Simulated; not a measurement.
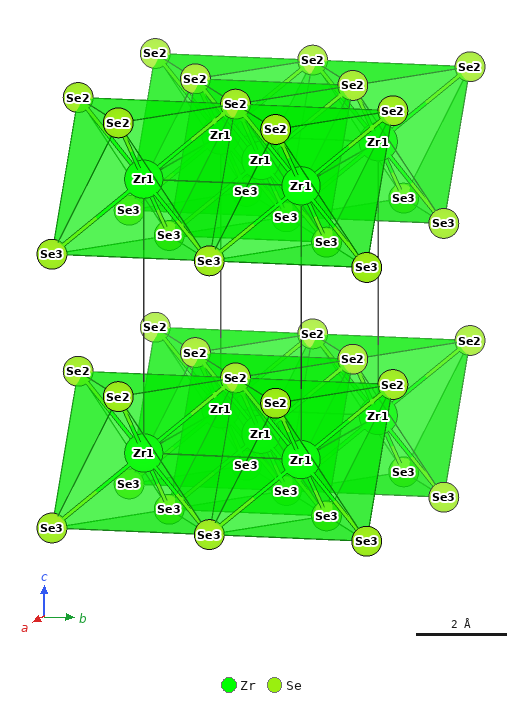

**Figure 1.** The input geometry of run A (polyhedral view of the cell 2 times as large as that of the calculation, set on its symmetry axes, seen slightly off an axis; polyhedra are completed across the faces of the cell; atoms are numbered from 1 in the order of the input).

## What a change does: band-structure calculation on ZrSe2

System: ZrSe2 (C2/m, 3 atoms in the cell).
Method of run A: DFT, PBE, plane waves, PAW, no spin polarisation.

The structure was built on a prototype by a generator. The geometry comes from this level: r2scan-rvv10 (a point of a series of strains). Text and figures count atoms from 1; the logs count them from 0 in places.

### The input, run A
```yaml
crystal:
  lattice:
    - [3.6365878289, 0.0, 0.0]
    - [-1.8182939144, 3.280601503, 0.0]
    - [0.0, 0.0, 6.1800626954]
  atoms:
    - { symbol: Zr, position: [0.0, 0.0, 0.0] }
    - { symbol: Se, position: [0.330174111, 0.660348222, 0.2588531503] }
    - { symbol: Se, position: [0.669825889, 0.339651778, 0.7411468497] }
kpoints:
  mp_grid: { grid: [12, 12, 4] }
  band_path:
    path:
      - [0.0, 0.0, 0.0]
      - [0.5, 0.0, 0.0]
      - [0.3333333333, 0.3333333333, 0.0]
      - [0.0, 0.0, 0.5]
      - [0.5, 0.0, 0.5]
      - [0.3333333333, 0.3333333333, 0.5]
      - [0.0, 0.5, 0.5]
    npoints: 1
hamiltonian:
  xc: pbe
scf:
  occupations: { method: fermi_dirac, width: 0.02 }
  n_extra_bands: 4
output:
  forces: true
  stress: true
  eigenvalues: true
```

Command:
```bash
dft run input.yaml --threads 4 --pin off --max-ram 4608MiB --backend cpu --events-out ev --progress --plain --runs-dir out
```

Hardware: 4 threads of Arm Neoverse V2, 24 GiB of memory available, shared host.

### Output, shortened to warnings, some set-up lines, iterations and results (run A)
```
Basis set: ecut = 420 eV, 1425 PW (Γ), exchange–correlation on 50×54×90 points (8 copies of the dense FFT grid, shifted against one another)
Symmetry: 4 space group operations
k-points: 164 of 576
Initial density: superposition of atomic densities (neutral atoms: chi_scale 0, normalization atom), corrected by the library's trained network
[...]
SCF iter   1: F=—  HF=-15125.988746 eV  |F-HF|=—  |Δ(HF+E_count)|=         —  Δρ=1.19e-3  dr2=1.03e-3  ethr=1.77e-3  ⟨swp⟩=6.1  Hψ=16450  notcnv=0
SCF iter   2: F=—  HF=-15125.988923 eV  |F-HF|=—  |Δ(HF+E_count)|=   1.76e-4  Δρ=6.68e-4  dr2=1.85e-4  ethr=2.35e-6  ⟨swp⟩=2.2  Hψ=9612  notcnv=0
SCF iter   3: F=—  HF=-15125.989072 eV  |F-HF|=—  |Δ(HF+E_count)|=   1.49e-4  Δρ=2.74e-4  dr2=5.03e-5  ethr=4.21e-7  ⟨swp⟩=3.0  Hψ=7622  notcnv=0
SCF iter   4: F=—  HF=-15125.989108 eV  |F-HF|=—  |Δ(HF+E_count)|=   3.59e-5  Δρ=6.17e-5  dr2=3.79e-6  ethr=1.14e-7  ⟨swp⟩=2.0  Hψ=5576  notcnv=0
SCF iter   5: F=—  HF=-15125.989109 eV  |F-HF|=—  |Δ(HF+E_count)|=   1.59e-6  Δρ=1.93e-5  dr2=3.31e-7  ethr=8.61e-9  ⟨swp⟩=2.0  Hψ=5649  notcnv=0
SCF iter   6: F=-15125.989110 eV  HF=-15125.989110 eV  |F-HF|=2.66e-8  |Δ(HF+E_count)|=   1.82e-7  Δρ=6.40e-6  dr2=2.85e-8  ethr=2.27e-10  ⟨swp⟩=5.1  Hψ=17151  notcnv=0
SCF 1 converged in 6 iterations: F = -15125.989110 eV  dr2 = 2.85e-8
NSCF: frozen V_eff on 7 k-points
SCF converged after 6 iterations
Free energy (F): -15125.989110 eV
Harris-Foulkes:  -15125.989110 eV  (|F-HF|=2.66e-8)
Internal energy: -15125.988932 eV  (E = F + TS)
E sigma→0 (E₀):  -15125.989021 eV
Entropy (-TS):   -0.000178 eV (-0.059 meV/atom)
Fermi energy:    9.550247 eV
--- Per-component energies (eV) ---
  E_band       = -868.619160
  E_kinetic    = 571.913409
  E_local      = -5693.900087  (includes V_loc(G=0)·N_el)
  E_nonlocal   = -1113.976056
  E_hartree    = 2698.614881
  E_xc         = -371.871761
  E_vxc        = -389.584881  (∫ρ·V_xc dr)
  E_paw        = -6775.296976  (= ΣΔE_a)
  E_vpaw       = 359.695317  (= ΣTr[D̂ρ^β])
  E_aug_tail   = -0.001150  (compensation charges beyond the density's cutoff)
  E_ewald      = -4441.471191
  E_smearing   = -0.000178  (= −TS)
  E_closure    = 0.000000  (closes the sum)
  Σ components = -15125.989110   (vs F -15125.989110, Δ=0.00e0)
--- Forces (eV/Å), atoms counted from 1 ---
  atom   1  Zr    -0.00000000     0.00000000     0.00000000
  atom   2  Se    -0.00000000    -0.01484126     0.15048633
  atom   3  Se     0.00000000     0.01484126    -0.15048633
  max |Σ_I F_I| component: 3.47e-18 eV/Å
--- Stress (GPa, compression-positive) ---
        5.814786      -0.000000      -0.000000
       -0.000000       2.082795      -0.203098
       -0.000000      -0.203098       2.866587
  P = ⅓ Tr σ = 3.5881 GPa (35.881 kbar)
```

The input of run B differs as follows (lines with − go, lines with + come):
```diff
-  xc: pbe
+  xc: r2scan
```

Predict how the results change.

The total energies belong to different methods, so their difference says nothing on which is more stable or more accurate. A gap of 0.14 eV opens on the mesh, where run A has none. The pressure goes from 3.59 to 3.27 GPa. The largest force goes from 0.151 to 0.032 eV/Å. The functional changes from PBE to r2SCAN. The SCF takes 7 iterations against 6. The default cutoff goes from 420 to 500 eV with the change. The plane waves at Γ go from 1425 to 1871. On the same kind of shared host run B took about 2.4 times as long.

### Output, shortened to warnings, some set-up lines, iterations and results (run B)
```
Basis set: ecut = 500 eV, 1871 PW (Γ), exchange–correlation on 108×120×192 points (64 copies of the dense FFT grid, shifted against one another)
Symmetry: 4 space group operations
k-points: 164 of 576
Initial density: superposition of atomic densities (neutral atoms: chi_scale 0, normalization atom), corrected by the library's trained network
[...]
SCF iter   1: F=—  HF=-15155.947389 eV  |F-HF|=—  |Δ(HF+E_count)|=         —  Δρ=1.08e-2  dr2=2.58e-1  dr2_τ=2.33e-2  ethr=1.77e-3  ⟨swp⟩=5.8  Hψ=16165  notcnv=0
SCF iter   2: F=—  HF=-15155.936112 eV  |F-HF|=—  |Δ(HF+E_count)|=   1.13e-2  Δρ=3.26e-3  dr2=8.66e-3  dr2_τ=4.66e-3  ethr=5.86e-4  ⟨swp⟩=2.3  Hψ=6859  notcnv=0
SCF iter   3: F=—  HF=-15155.938098 eV  |F-HF|=—  |Δ(HF+E_count)|=   1.99e-3  Δρ=1.69e-3  dr2=1.57e-3  dr2_τ=9.29e-5  ethr=1.97e-5  ⟨swp⟩=2.0  Hψ=8528  notcnv=0
SCF iter   4: F=—  HF=-15155.938615 eV  |F-HF|=—  |Δ(HF+E_count)|=   5.17e-4  Δρ=5.56e-4  dr2=1.51e-4  dr2_τ=9.01e-6  ethr=3.57e-6  ⟨swp⟩=2.0  Hψ=6235  notcnv=0
SCF iter   5: F=—  HF=-15155.938695 eV  |F-HF|=—  |Δ(HF+E_count)|=   7.99e-5  Δρ=1.09e-4  dr2=1.09e-5  dr2_τ=6.77e-7  ethr=3.44e-7  ⟨swp⟩=3.0  Hψ=8117  notcnv=0
SCF iter   6: F=—  HF=-15155.938702 eV  |F-HF|=—  |Δ(HF+E_count)|=   6.91e-6  Δρ=2.55e-5  dr2=5.57e-7  dr2_τ=3.47e-8  ethr=2.47e-8  ⟨swp⟩=2.0  Hψ=5524  notcnv=0
SCF iter   7: F=-15155.938702 eV  HF=-15155.938702 eV  |F-HF|=1.95e-8  |Δ(HF+E_count)|=   2.04e-7  Δρ=5.32e-6  dr2=5.67e-8  dr2_τ=1.94e-9  ethr=2.27e-10  ⟨swp⟩=5.6  Hψ=18649  …
SCF 1 converged in 7 iterations: F = -15155.938702 eV  dr2 = 5.67e-8
NSCF: frozen V_eff on 7 k-points
SCF converged after 7 iterations
Free energy (F): -15155.938702 eV
Harris-Foulkes:  -15155.938702 eV  (|F-HF|=1.95e-8)
Internal energy: -15155.938682 eV  (E = F + TS)
E sigma→0 (E₀):  -15155.938692 eV
Entropy (-TS):   -0.000020 eV (-0.007 meV/atom)
Fermi energy:    9.469415 eV
--- Per-component energies (eV) ---
  E_band       = -904.586352
  E_kinetic    = 571.822354
  E_local      = -5693.896673  (includes V_loc(G=0)·N_el)
  E_nonlocal   = -1114.031651
  E_hartree    = 2699.225018
  E_xc         = -354.456430
  E_vxc        = -424.941959  (∫ρ·V_xc dr)
  E_paw        = -6819.435415  (= ΣΔE_a)
  E_vpaw       = 335.416349  (= ΣTr[D̂ρ^β])
  E_aug_tail   = -0.000413  (compensation charges beyond the density's cutoff)
  E_vtau       = 22.592911  (kinetic-family band-sum trace: ∫τ·v_τ [+ j·A + Jᵃ·Aᵃ] dr)
  E_ewald      = -4441.471191
  E_core_change = -3.694282  (= ΣΔE_core)
  E_smearing   = -0.000020  (= −TS)
  E_closure    = 0.000000  (closes the sum)
  Σ components = -15155.938702   (vs F -15155.938702, Δ=0.00e0)
--- Forces (eV/Å), atoms counted from 1 ---
  atom   1  Zr     0.00000000     0.00000000     0.00000000
  atom   2  Se     0.00000000     0.00159805    -0.03231223
  atom   3  Se    -0.00000000    -0.00159805     0.03231223
  max |Σ_I F_I| component: 1.58e-30 eV/Å
--- Stress (GPa, compression-positive) ---
        6.326115      -0.000000      -0.000000
       -0.000000       2.045919      -0.144825
       -0.000000      -0.144825       1.424937
  P = ⅓ Tr σ = 3.2657 GPa (32.657 kbar)
```

### The two runs side by side

| quantity | run A | run B |
| --- | --- | --- |
| outcome | converged | converged |
| free energy per atom (eV) | −5041.9964 | −5051.9796 |
| gap on the mesh (eV) | 0.00 | 0.14 |
| pressure (GPa) | 3.59 | 3.27 |
| largest force (eV/Å) | 0.151 | 0.032 |
| SCF iterations | 6 | 7 |
| irreducible k-points | 164 | 164 |
| plane waves at Γ | 1425 | 1871 |
| wall time (shared host) | 3.7 s | 8.7 s |
